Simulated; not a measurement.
System: fluorite-type BaF2, space group Fm-3m (No. 225), 3 atoms in the primitive cell, relaxed with r2SCAN; cubic a = 6.194 Å. Starting point: HSE06, built-in PAW set, no spin polarisation, no spin-orbit coupling, 6×6×6 k mesh, 420 eV cutoff, fixed occupations. Many-body step: G0W0 with empty bands 325, screening cutoff 180 eV and frequency treatment contour deformation.

In HSE06 the smallest gap over these k points is 8.79 eV, with direct gaps of 8.88 eV at Γ, 9.43 eV at X and 10.05 eV at (0.00, 0.17, −0.17).

What does G0W0 give?

Over the k points that were corrected, the smallest gap goes from 8.79 eV in HSE06 ((0.00, 0.17, −0.17) to Γ) to 10.48 eV in G0W0 ((0.00, 0.17, −0.17) to Γ), a change of +1.69 eV (+19 %). Counted from the valence top, the lowest empty level moves by +1.69 eV at Γ, +1.96 eV at X and +1.77 eV at (0.00, 0.17, −0.17); over the 16 points that were corrected the shifts run from +1.69 to +2.24 eV: a spread of 0.55 eV on a mean of 1.89 eV, so one scissor shift doesn't describe this level. Only two empty levels a point were corrected, so a higher one could drop under them. The quasiparticle weight (renormalisation factor) lies between 0.81 and 0.90 for the top filled and first empty levels.

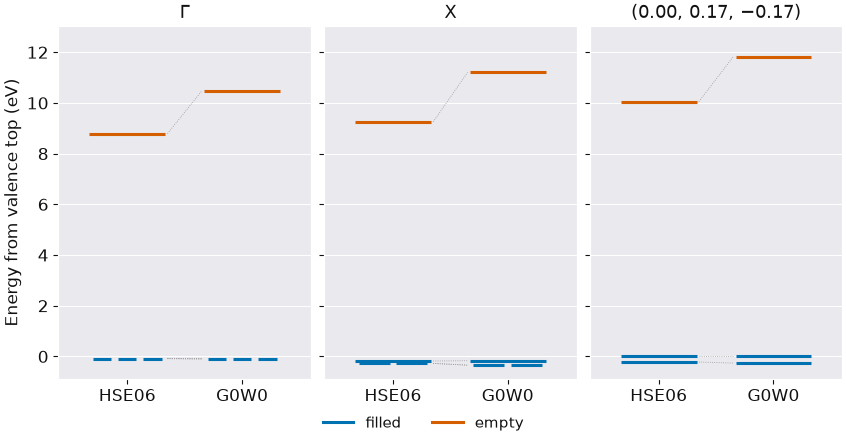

Levels at Γ, X and (0.00, 0.17, −0.17) in HSE06 and in G0W0, each set counted from its own valence top. Degenerate partners of corrected states are drawn at the same energy at named points, and can be missing at the others.

| k point | HSE06 direct gap (eV) | G0W0 direct gap (eV) |
| --- | --- | --- |
| Γ | 8.88 | 10.57 |
| X | 9.43 | 11.38 |
| (0.00, 0.17, −0.17) | 10.05 | 11.83 |

Spin-orbit coupling is left out, which matters for Ba. The PAW data sets were made with another functional. Bands, cutoffs and mesh are finite, so these values aren't at the basis limit.

Cost: the run behind this (3 atoms in its input) took 3.6 min (wall time) on one NVIDIA H100 GPU, with 2 threads of AMD EPYC 7R13 (Zen 3). The host was shared with other jobs. The program was a development build.
